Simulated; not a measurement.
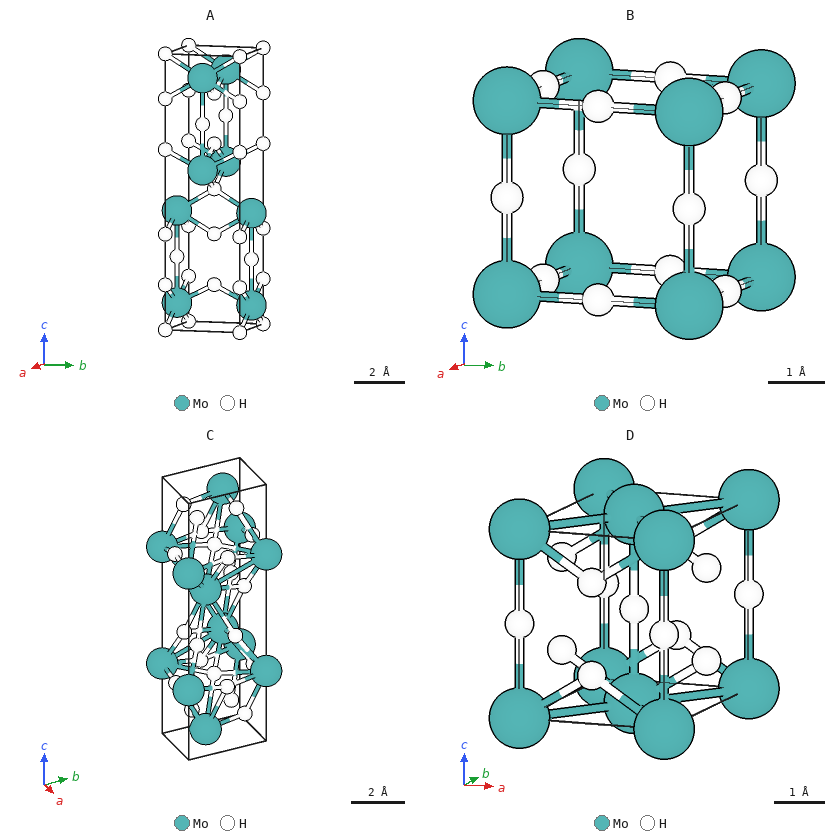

Four structures of MoH3, each relaxed to rest (conventional cells in solid outline, small ones repeated, each panel with its own scale). Method: DFT PBE, scalar-relativistic, plane waves, PAW, without spin polarisation.

Give the type and space group of each panel.

A: 16 atoms a cell on a body-centred tetragonal lattice, I-4m2; B: ReO₃ type, Pm-3m; C: 24 atoms a cell on a rhombohedral (trigonal R) lattice, R-3m; D: 8 atoms a cell on a base-centred orthorhombic lattice, Cmmm.

Which of these is lowest in energy, and how far above it do the others lie?

A, then C (+188 meV/atom), D (+243 meV/atom) and B (+664 meV/atom), energies at zero smearing.

Collect the results in a table.

| panel | structure | E − E(lowest) (meV/atom) | volume (Å³/atom) | gap (eV) |
| --- | --- | --- | --- | --- |
| A | I-4m2 | 0 | 7.2 | metal |
| C | R-3m | 188 | 6.3 | metal |
| D | Cmmm | 243 | 6.9 | metal |
| B | Pm-3m | 664 | 10.9 | metal |

Some of these may be structure types tried for this composition rather than known phases, and the most stable form need not be among them. Gaps are taken on the k-mesh, the band path or extra points of each run.

Timing: 4 timed runs behind this (PBE cell relaxation; inputs of 4 to 8 atoms) took 16 s to 5.1 min of wall time each, on one thread of Arm Neoverse V1 or Intel Xeon at 2.7 GHz. Launch command: `dft run input.yaml --threads 1 --pin off --max-ram 2560MiB --backend cpu --events-out ev --progress --plain --runs-dir out`. The hosts were shared with other jobs. The program was a development build.
